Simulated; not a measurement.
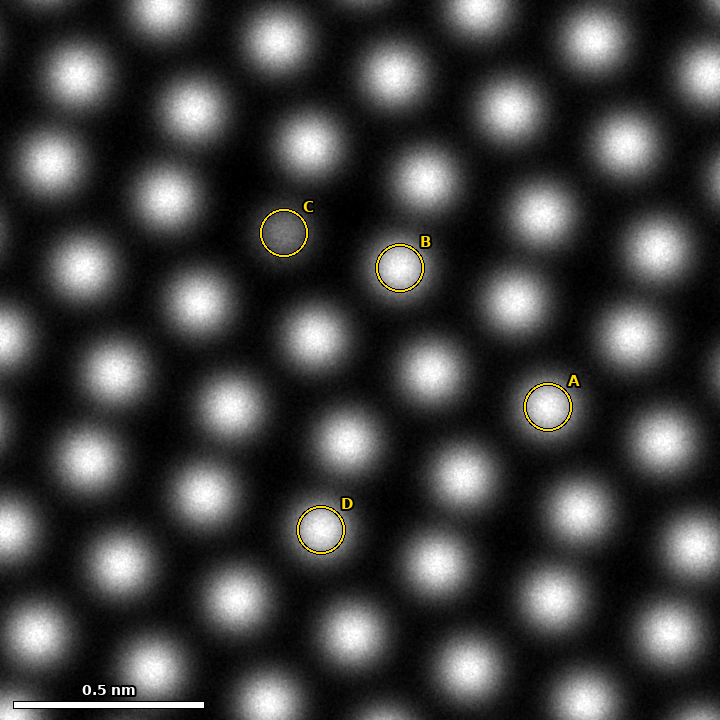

Dark-field STEM-like image of Rb (P6/mmm, No. 191) along [102]. The image is simulated as a sum over atoms of Z^1.8, blurred by a 1.30 Å probe (no channelling). The probe carries 25 % of its weight in a tail 2.5 times as wide. Shot noise was added.

The sample is 2 repeats (26.0 Å) thick. One point defect was put into the perfect crystal, without relaxing the atoms around it. Brightness is counted from the darkest point of the image. Host structure: the geometry given to an electronic-structure calculation, possibly off equilibrium; the starting structure was generated, so it need not be a known form of this composition.

Q: Which ringed column holds the defect, and does it scatter more or less than its equals?

C; it scatters less. The column holds 2 atoms (Rb) through the sample, and one Rb atom is missing, so its peak drops to about 45 % of that of its equals.

The run behind this (3 atoms in its input) took 1.8 s (wall time) on 2 threads of Intel Xeon 6975P-C (Granite Rapids). The host was shared with other jobs. The program was a development build.
